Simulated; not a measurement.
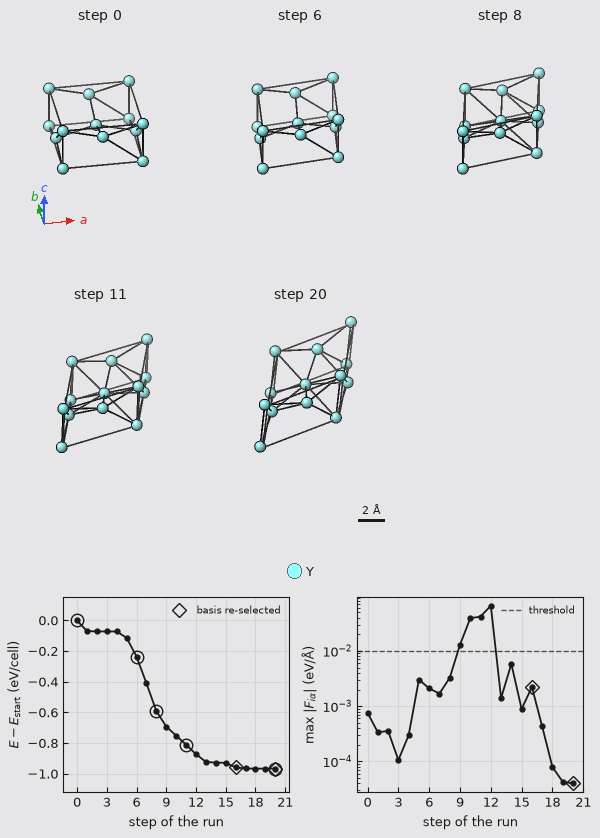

Frames of a relaxation of crystalline Y (a generated structure, set up in I4_1/amd), marked on the history of the run. Style: ball-and-stick. Shown: the conventional cell (2 times the calculation's cell), from a free direction. Lengths and directions refer to the drawn axes.

Phase: beta-Sn type.

Theory: DFT, PBEsol, plane waves (420 eV) with PAW, scalar-relativistic.

Input file:
```yaml
crystal:
  lattice:
    - [-3.166246263, 3.166246263, 1.7287704596]
    - [3.166246263, -3.166246263, 1.7287704596]
    - [3.166246263, 3.166246263, -1.7287704596]
  atoms:
    - { symbol: "Y", position: [0.0, 0.0, 0.0] }
    - { symbol: "Y", position: [0.75, 0.25, 0.5] }
hamiltonian:
  xc: pbesol
  pseudopotentials:
    kind: paw
    paw:
      "Y": "pseudopotentials/Y.paw"
basis:
  ecutwfc: 420
  fft_grid_basis: typed
kpoints:
  mp_grid: { grid: [10, 10, 7], shift: [0, 0, 0] }
magnetization:
  spin_polarized: false
scf:
  occupations: { method: fermi_dirac, width: 0.1 }
relax:
  max_steps: 60
  f_tol: 0.01
  cell: {}
```

Question: What happens along the run?

Answer: The energy falls by 0.966 eV per cell of the calculation in 18 accepted moves (20 points after the start). The largest force component goes from 0.00076 to under 0.0001 eV/Å. The pressure goes from −3.07 to 0.00 GPa. The SCF was repeated twice at an unchanged geometry on a basis and grid sized afresh for the cell, which shifted the energy by 30.2 meV per cell of the calculation at most. The largest moves relative to the cell, 0.26 Å, are those of Y1 and Y2. Y2 goes along [1 −1 0]. Cell: a = b 6.332 → 6.663 Å (+5.2 %), c 3.458 → 3.594 Å (+4.0 %), α 90.0° → 74.4°, β 90.0° → 74.4°, γ 90.0° → 55.7°. Volume −9.5 %. Among the contacts that change: Y1–Y1 4.800 → 3.594 Å, Y1–Y2 4.093 → 3.490 Å, Y1–Y2 (another image) 3.282 → 3.489 Å, Y1–Y1 (another image) 3.458 → 3.594 Å. New near contacts form: Y1–Y1 (4.80 → 3.59 Å), Y2–Y2 (4.80 → 3.59 Å). The space group (tolerance 0.01 Å) goes from I4_1/amd (No. 141) to P6_3/mmc (No. 194). The program noted that a PAW file was made for another functional than the run's. Energy changes below include the shifts from bases selected anew. From step 0 to 6: volume −9.0 %, energy −0.235 eV per cell of the calculation. From step 6 to 8: volume −4.1 %, energy −0.355 eV per cell of the calculation. From step 8 to 11: Y atoms move most (0.11 Å), volume +1.1 %, energy −0.220 eV per cell of the calculation. From step 11 to 20: Y atoms move most (0.15 Å), volume +2.6 %, energy −0.156 eV per cell of the calculation.

| step | E − E(0), meV/atom | largest force component, eV/Å | pressure, GPa | volume, Å³/atom | note |
| --- | --- | --- | --- | --- | --- |
| 0 | 0.00 | 0.0008 | -3.07 | 34.662 |  |
| 1 | -34.60 | 0.0003 | -0.55 | 31.732 |  |
| 2 | -35.85 | 0.0004 | 0.07 | 31.119 |  |
| 3 | -35.89 | 0.0001 | 0.01 | 31.169 |  |
| 4 | -35.97 | 0.0003 | -0.04 | 31.208 |  |
| 5 | -56.52 | 0.0030 | -0.37 | 31.438 |  |
| 6 | -117.50 | 0.0021 | -0.59 | 31.560 |  |
| 7 | -204.63 | 0.0017 | -0.21 | 31.116 |  |
| 8 | -295.13 | 0.0033 | 0.84 | 30.259 |  |
| 9 | -345.92 | 0.0129 | 0.95 | 30.163 |  |
| 10 | -375.43 | 0.0391 | 0.64 | 30.407 |  |
| 11 | -405.09 | 0.0417 | 0.48 | 30.593 |  |
| 12 | -435.83 | 0.0659 | 0.24 | 30.818 |  |
| 13 | -460.96 | 0.0014 | 0.41 | 30.733 |  |
| 14 | -463.51 | 0.0058 | -0.15 | 31.041 |  |
| 15 | -464.00 | 0.0009 | 0.01 | 30.963 |  |
| 16 | -479.09 | 0.0022 | 0.60 | 30.963 | same geometry, new basis |
| 17 | -482.51 | 0.0004 | 0.25 | 31.204 |  |
| 18 | -483.01 | 0.0001 | 0.01 | 31.382 |  |
| 19 | -483.01 | 0.0000 | 0.00 | 31.385 |  |
| 20 | -483.02 | 0.0000 | 0.00 | 31.385 | same geometry, new basis |

Cost: the PBEsol relaxation behind this (2 atoms in its input) needed 95 s (wall time) on 2 threads of Intel Xeon Platinum 8259CL (Skylake/Cascade Lake). The host was shared, so the time is rough. The program was a development build.
